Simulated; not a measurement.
**Band-structure calculation, with input and output: In2GaN3 (part 1 of 2)**

The run: band-structure calculation of In2GaN3 (P3m1, 6 atoms in the cell). Method and program: DFT, HSE06, plane waves, PAW, no spin polarisation (unnamed code).

The structure was built on a prototype by a generator; it need not be a known phase. The geometry comes from this level: r2SCAN. Figures and captions count atoms from 1; the log counts them from 0 in places.

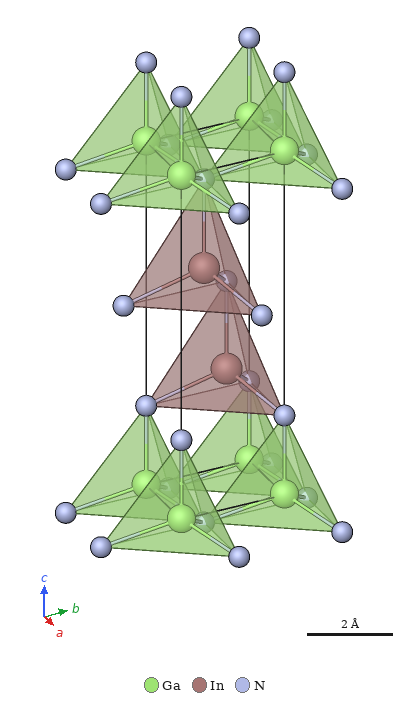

**Figure 1.** The structure as given in the input (polyhedral view of the cell of the calculation, seen slightly off an axis; polyhedra are completed across the faces of the cell). An atom can appear more than once, as a periodic image.

### The input
```yaml
crystal:
  lattice:
    - [3.4154340337, 0.0, 0.0]
    - [-1.7077170169, 2.9578526382, 0.0]
    - [0.0, 0.0, 8.422522288]
  atoms:
    - { symbol: Ga, position: [0.0, 0.0, 0.0030730423] }
    - { symbol: In, position: [0.6666666667, 0.3333333333, 0.6758201797] }
    - { symbol: In, position: [0.3333333333, 0.6666666667, 0.325284354] }
    - { symbol: "N", position: [0.6666666667, 0.3333333333, 0.9342358133] }
    - { symbol: "N", position: [0.3333333333, 0.6666666667, 0.5802479026] }
    - { symbol: "N", position: [0.0, 0.0, 0.2313387083] }
kpoints:
  mp_grid: { grid: [6, 6, 2] }
  band_path:
    path:
      - [0.0, 0.0, 0.0]
      - [0.5, 0.0, 0.0]
      - [0.3333333333, 0.3333333333, 0.0]
      - [0.0, 0.0, 0.5]
      - [0.5, 0.0, 0.5]
      - [0.3333333333, 0.3333333333, 0.5]
    npoints: 1
hamiltonian:
  xc: hse06
scf:
  occupations: { method: fermi_dirac, width: 0.02 }
  n_extra_bands: 5
output:
  forces: true
  stress: true
  eigenvalues: true
```

Hardware: 4 threads of Arm Neoverse V2, 24 GiB of memory available, shared host.

Command:
```bash
dft run input.yaml --threads 4 --pin off --max-ram 6451MiB --backend cpu --events-out ev --progress --plain --runs-dir out
```

### What the program printed
```
Warning: output.stress: scf.convergence.dr2_threshold = 1e-7 eV (the SCF's general default) is looser than the 6e-10 eV advised for a printed stress (1e-10 eV for each atom of the cell: 6). What an SCF threshold leaves in a stress goes as its square root, and in the free energy as the threshold itself, and one threshold admits the most on a small cell: of the crystals measured, under no hybrid functional and no lock of the moments, on runs that ended without the residual-converged pass, on stresses that held no estimate of that error, the worst erred by over 100 MPa in a component at 1e-7 eV an atom and by under 5 at 1e-10. Set scf.convergence.dr2_threshold to 6e-10 eV or tighter. The threshold is an SCF's pass mark: one that does not reach it within its budget of iterations ends unconverged, or closes short of it on a stop that the run arms, and scf.convergence.dr2_threshold's page says what that costs each kind of run
Warning: output.stress: scf.exx.energy_threshold = 1e-6 eV is looser than the 6e-8 eV advised for a stress under a hybrid functional (1e-8 eV for each atom of the cell: 6). Every SCF of the exchange loop can meet its threshold on dr2 while the loop round them stops early: no threshold on dr2 bounds what that leaves in the stress. Set scf.exx.energy_threshold to 6e-8 eV or tighter. The threshold is the loop's pass mark: a loop that does not reach it within its budget of cycles ends unconverged, and scf.exx.energy_threshold's page has the law
scf.n_extra_bands = 5 over 27 filled bands (N_el = 54.0): the run solves 32 bands
Engine: dft, aarch64-unknown-linux-gnu
Pseudopotentials: kind: paw
Pseudopotential: Ga, paw, valence charge 13, recommended cutoff 420 eV (normal), Ga.paw
Pseudopotential: In, paw, valence charge 13, recommended cutoff 420 eV (normal), In.paw
Pseudopotential: N, paw, valence charge 5, recommended cutoff 420 eV (normal), N.paw
Functional definition: HSE06
  parameter a = 0.25
  parameter omega = 0.11/bohr
  exchange = pbe_x - a*pbe_x_sr(omega) + a*exact_x_sr(omega)
  correlation = pbe_c
Crystal: 6 atoms, lattice volume = 85.087 Å³
Basis set: ecut = 420 eV, 1661 PW (Γ), exchange–correlation on 48×48×120 points (8 copies of the dense FFT grid, shifted against one another)
Bands: 32, of which v1, the nominal top of the filled ones, is band 27 counted from 1 (26 counted from 0)
Symmetry: 6 space group operations
Space group: P3m1 (ITA 156), of the structure as read, at distance tolerance 4.4e-5 Å
k-points: 14 of 72 (time reversal used)
Non-local potential: Ga, projectors of the file, l = 0: 2, l = 1: 2, l = 2: 3, l = 3: 1
Non-local potential: In, projectors of the file, l = 0: 2, l = 1: 2, l = 2: 2, l = 3: 2
Non-local potential: N, projectors of the file, l = 0: 2, l = 1: 2, l = 2: 1
PAW form: soft (Blöchl's): semilocal exchange-correlation on the pseudo side does not see the compensation charge
PAW frozen core: Ga, regenerated for the run's functional, and the local potential with it (the file was generated under x = pbe(κ = 0.804, μ = 0.2195149727645171), c = pbe(β = 0.06672455060314922))
PAW frozen core: In, regenerated for the run's functional, and the local potential with it (the file was generated under x = pbe(κ = 0.804, μ = 0.2195149727645171), c = pbe(β = 0.06672455060314922))
PAW frozen core: N, regenerated for the run's functional, and the local potential with it (the file was generated under x = pbe(κ = 0.804, μ = 0.2195149727645171), c = pbe(β = 0.06672455060314922))
PAW one-centre angular grid: Ga, 590 points (default); XC on 64 Gauss nodes
PAW one-centre angular grid: In, 590 points (default); XC on 64 Gauss nodes
PAW one-centre angular grid: N, 110 points (default); XC on 64 Gauss nodes
Initial density: superposition of atomic densities (neutral atoms: chi_scale 0, normalization atom), corrected by the library's trained network
Initial wavefunctions: pseudopotential atomic-orbital guess
Functional: x = pbe(κ = 0.804, μ = 0.2195149727645171), c = pbe(β = 0.06672455060314922), warm-up for x = pbe(κ = 0.804, μ = 0.2195149727645171) + 0.25 (exact − pbe) at short range (hse, ω = 0.20786987370883472 Å⁻¹), c = pbe(β = 0.06672455060314922); HSE06 as pw.x's `hse` composes it (authors' and Libxc's form: `xc: wpbeh`)
SCF iter   1: F=—  HF=-16130.687728 eV  |F-HF|=—  |Δ(HF+E_count)|=         —  Δρ=2.46e-3  dr2=7.67e-3  ethr=1.77e-3  ⟨swp⟩=10.0  Hψ=2084  notcnv=0
preconditioner: auto → none  [insulator: Δε(μ)=1.601 eV  Ē_g=14.892 eV  σ=0.020 eV  W_gap=0.57  n_scr=24 (ndim 8)  ℏωp=29.6 eV  f_vac=0.003  D(μ)=0.84/eV (n_scr^D=2)]
SCF iter   2: F=—  HF=-16130.688822 eV  |F-HF|=—  |Δ(HF+E_count)|=   1.09e-3  Δρ=8.70e-4  dr2=8.91e-4  ethr=1.42e-5  ⟨swp⟩=6.4  Hψ=1530  notcnv=0  defer=16
SCF iter   3: F=—  HF=-16130.688880 eV  |F-HF|=—  |Δ(HF+E_count)|=   5.84e-5  Δρ=2.79e-4  dr2=1.33e-4  ethr=1.65e-6  ⟨swp⟩=4.3  Hψ=1059  notcnv=0  defer=4
iter 4 solved again at ethr=1.67e-8 eV; its pass at ethr=2.47e-7 eV (dr2=9.03e-6 eV) is discarded
SCF iter   4: F=—  HF=-16130.688885 eV  |F-HF|=—  |Δ(HF+E_count)|=   5.23e-6  Δρ=1.36e-4  dr2=9.67e-6  ethr=1.67e-8  ⟨swp⟩=3.3  Hψ=2163  notcnv=0
SCF iter   5: F=—  HF=-16130.688891 eV  |F-HF|=—  |Δ(HF+E_count)|=   6.06e-6  Δρ=3.60e-5  dr2=9.89e-7  ethr=1.67e-8  ⟨swp⟩=3.1  Hψ=957  notcnv=0
SCF iter   6: F=—  HF=-16130.688892 eV  |F-HF|=—  |Δ(HF+E_count)|=   6.93e-7  Δρ=1.38e-5  dr2=1.42e-7  ethr=1.83e-9  ⟨swp⟩=3.1  Hψ=1195  notcnv=0
SCF iter   7: F=—  HF=-16130.688892 eV  |F-HF|=—  |Δ(HF+E_count)|=   1.19e-8  Δρ=3.34e-6  dr2=7.58e-9  ethr=2.62e-10  ⟨swp⟩=3.1  Hψ=1025  notcnv=0
SCF iter   8: F=—  HF=-16130.688892 eV  |F-HF|=—  |Δ(HF+E_count)|=   9.87e-9  Δρ=1.61e-6  dr2=2.13e-9  ethr=1.40e-11  ⟨swp⟩=4.1  Hψ=1380  notcnv=0
SCF iter   9: F=-16130.688892 eV  HF=-16130.688892 eV  |F-HF|=1.06e-10  |Δ(HF+E_count)|=  1.42e-10  Δρ=3.91e-7  dr2=1.42e-10  ethr=3.95e-12  ⟨swp⟩=3.0  Hψ=998  notcnv=0
SCF 1 converged in 9 iterations: F = -16130.688892 eV  dr2 = 1.42e-10
  greatest PAW one-centre occupation: 0.995 electrons in one spin orbital (limit 2), on the Ga atom at site 0 (counted from 0), in its partial waves of l = 2
Initial density: handed on by an earlier stage of this run
Initial wavefunctions: those handed on with the density
Functional: x = pbe(κ = 0.804, μ = 0.2195149727645171) + 0.25 (exact − pbe) at short range (hse, ω = 0.20786987370883472 Å⁻¹), c = pbe(β = 0.06672455060314922); HSE06 as pw.x's `hse` composes it (authors' and Libxc's form: `xc: wpbeh`)
Exchange kernel: α = 0.2500, screened, ω = 0.2079 Å⁻¹, Wigner–Seitz truncation, v(0) = 1043.0580 eV·Å³, q-mesh 6×6×2, nearest image of the exchange supercell L = 16.85 Å, pair-density grid 18×18×40, without the augmentation charges, whose exchange is taken in its separable form by FFT convolution over the k-point mesh (sized by the pseudopotential files, 20×20×60 at the most), smooth part of the exact exchange by density-matrix convolution
Frozen-core exchange: fock
iter 1 solved again at ethr=9.16e-5 eV; its pass at ethr=1.00e-1 eV (dr2=4.95e-2 eV) is discarded
SCF iter   1: F=—  HF=-16138.744533 eV  |F-HF|=—  |Δ(HF+E_count)|=         —  Δρ=1.22e-2  dr2=6.43e-2  ethr=9.16e-5  ⟨swp⟩=5.5  Hψ=2520  notcnv=0
preconditioner: auto → none  [insulator: Δε(μ)=0.843 eV  Ē_g=17.414 eV  σ=0.020 eV  W_gap=1.00  n_scr=24 (ndim 8)  ℏωp=29.6 eV  f_vac=0.003  D(μ)=0.00/eV (n_scr^D=0)]
SCF iter   2: F=—  HF=-16138.747974 eV  |F-HF|=—  |Δ(HF+E_count)|=   3.44e-3  Δρ=5.39e-3  dr2=1.33e-2  ethr=9.16e-5  ⟨swp⟩=5.1  Hψ=1220  notcnv=0
SCF iter   3: F=—  HF=-16138.746582 eV  |F-HF|=—  |Δ(HF+E_count)|=   1.39e-3  Δρ=1.89e-3  dr2=2.94e-3  ethr=2.45e-5  ⟨swp⟩=5.0  Hψ=1145  notcnv=0
SCF iter   4: F=—  HF=-16138.745964 eV  |F-HF|=—  |Δ(HF+E_count)|=   6.19e-4  Δρ=7.64e-4  dr2=8.27e-4  ethr=5.25e-6  ⟨swp⟩=5.3  Hψ=1177  notcnv=0  defer=4
SCF iter   5: F=—  HF=-16138.745724 eV  |F-HF|=—  |Δ(HF+E_count)|=   2.40e-4  Δρ=2.23e-4  dr2=3.47e-5  ethr=1.48e-6  ⟨swp⟩=3.8  Hψ=981  notcnv=0  defer=5
SCF iter   6: F=-16138.745718 eV  HF=-16138.745720 eV  |F-HF|=2.25e-6  |Δ(HF+E_count)|=   3.94e-6  Δρ=9.80e-5  dr2=4.54e-6  ethr=5.87e-8  ⟨swp⟩=4.3  Hψ=1216  notcnv=0  defer=2
SCF 2 stopped early in 6 iterations: F = -16138.745718 eV  dr2 = 4.54e-6
  Residual-converged pass: ⟨swp⟩=4.0  Hψ=1466  notcnv=0  max |occ|·‖R‖ = 5.7e-6 eV (tolerance 6.7e-6 eV)  dr2=4.75e-6  dr2_onsite=9.97e-7  max |Δocc| = 6.5e-16
  greatest PAW one-centre occupation: 0.996 electrons in one spin orbital (limit 2), on the Ga atom at site 0 (counted from 0), in its partial waves of l = 2
hybrid outer 1: dexx = +2.995e-2 eV, tail = 6.48e-5 eV
Exchange kernel: α = 0.2500, screened, ω = 0.2079 Å⁻¹, Wigner–Seitz truncation, v(0) = 1043.0580 eV·Å³, q-mesh 6×6×2, nearest image of the exchange supercell L = 16.85 Å, pair-density grid 18×18×40, without the augmentation charges, whose exchange is taken in its separable form by FFT convolution over the k-point mesh (sized by the pseudopotential files, 20×20×60 at the most), smooth part of the exact exchange by density-matrix convolution
Frozen-core exchange: fock
SCF iter   1: F=—  HF=-16138.744909 eV  |F-HF|=—  |Δ(HF+E_count)|=         —  Δρ=7.62e-5  dr2=5.36e-6  ethr=6.00e-7  ⟨swp⟩=6.5  Hψ=1126  notcnv=0
preconditioner: auto → none  [insulator: Δε(μ)=0.931 eV  Ē_g=17.339 eV  σ=0.020 eV  W_gap=1.00  n_scr=24 (ndim 8)  ℏωp=29.6 eV  f_vac=0.004  D(μ)=0.00/eV (n_scr^D=0)]
SCF iter   2: F=—  HF=-16138.744911 eV  |F-HF|=—  |Δ(HF+E_count)|=   1.47e-6  Δρ=3.33e-5  dr2=8.92e-7  ethr=9.23e-9  ⟨swp⟩=4.3  Hψ=1245  notcnv=0  defer=2
SCF iter   3: F=—  HF=-16138.744911 eV  |F-HF|=—  |Δ(HF+E_count)|=   6.68e-8  Δρ=2.14e-5  dr2=4.38e-7  ethr=1.61e-9  ⟨swp⟩=4.3  Hψ=1051  notcnv=0  defer=4
SCF iter   4: F=—  HF=-16138.744911 eV  |F-HF|=—  |Δ(HF+E_count)|=   1.14e-7  Δρ=9.22e-6  dr2=3.51e-8  ethr=7.81e-10  ⟨swp⟩=3.9  Hψ=953  notcnv=0  defer=8
SCF iter   5: F=—  HF=-16138.744911 eV  |F-HF|=—  |Δ(HF+E_count)|=   7.76e-9  Δρ=4.98e-6  dr2=2.54e-8  ethr=6.43e-11  ⟨swp⟩=4.8  Hψ=1320  notcnv=0  defer=6
SCF iter   6: F=-16138.744911 eV  HF=-16138.744911 eV  |F-HF|=1.33e-9  |Δ(HF+E_count)|=   9.05e-9  Δρ=1.44e-6  dr2=1.70e-9  ethr=4.57e-11  ⟨swp⟩=3.6  Hψ=965  notcnv=0  defer=7
SCF 3 converged in 6 iterations: F = -16138.744911 eV  dr2 = 1.70e-9
  Residual-converged pass: ⟨swp⟩=4.0  Hψ=1369  notcnv=0  max |occ|·‖R‖ = 2.4e-7 eV (tolerance 2.7e-7 eV)  dr2=1.51e-9  dr2_onsite=1.06e-10  max |Δocc| = 5.7e-18
```

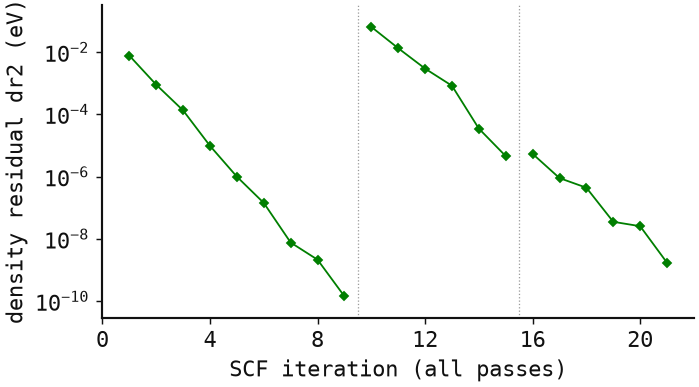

**Figure 2.** Convergence of the self-consistent field: density residual dr2 against the SCF iteration. The run starts with a semilocal functional; after that each stretch between dotted lines is one SCF of the hybrid functional between two exact rebuilds of the exchange operator by the outer loop. Early passes are stopped at a loose threshold. The passes take 9, 6 and 6 iterations.

Timing: the HSE06 single point behind this (6 atoms in its input) took 46 s on 4 threads of Arm Neoverse V2. The machine was shared, so the time is rough. The unnamed code was a development build.
